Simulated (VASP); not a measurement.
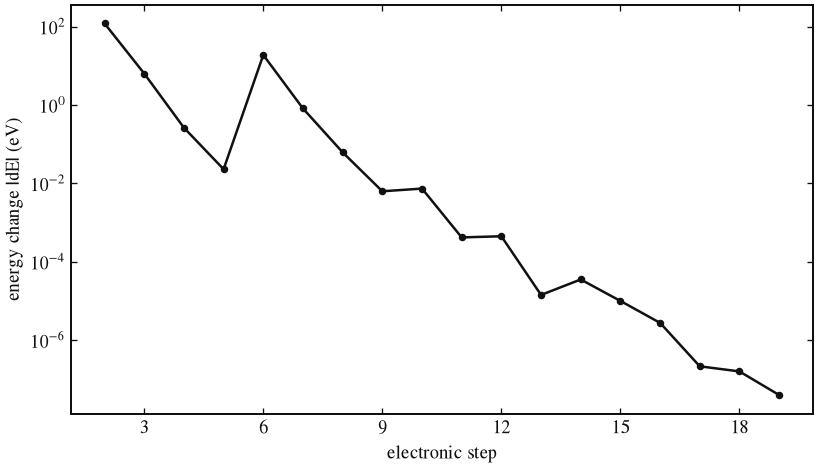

The plot shows the electronic steps of a calculation: energy change |dE|.

KBr (2 atoms in the cell), run with VASP.

INCAR
```
ENCUT = 520.000000
SIGMA = 0.020000
EDIFF = 1.00e-07
GGA = PE
PREC = Accurate
IBRION = -1
ISIF = 2
ISMEAR = -1
NBANDS = 15
NSW = 0
LASPH = .TRUE.
LCHARG = .FALSE.
LWAVE = .FALSE.
LREAL = .FALSE.
NELM = 84
```

KPOINTS
```
KPOINTS created by Atomic Simulation Environment
0
Gamma
6 6 6
0 0 0
```

POSCAR
```
K  Br
 1.0000000000000000
     4.1194005042999997    0.0000000000000000    0.0000000000000000
     0.0000000000000000    3.9762553129999998    0.0000000000000000
     0.0000000000000000    0.0000000000000000    3.9762553129999998
 K   Br
   1   1
Cartesian
  0.0000000000000000  0.0000000000000000  0.0000000000000000
  0.5395590780532140  0.0567014007633800  0.4423584035712500
```

**Was self-consistency reached?**

Converged, in 19 steps. The energy change falls unevenly and jumps up by a factor of two or more twice on the way down, most sharply at step 6 (by about 3 orders of magnitude). The jump at step 6 comes where the charge density, held fixed for the first 5 steps, starts to be updated.

**Is anything amiss with this input?**

The input holds a fault (overlapping atoms). The SCF closed all the same, which doesn't make the results meaningful for the real system.

Run time: the VASP run behind this (2 atoms in its input) took 37 s of wall time on one MPI rank of Intel Xeon 6975P-C. Command: `mpirun -np 1 vasp_std`. The host was shared, so the time is rough.
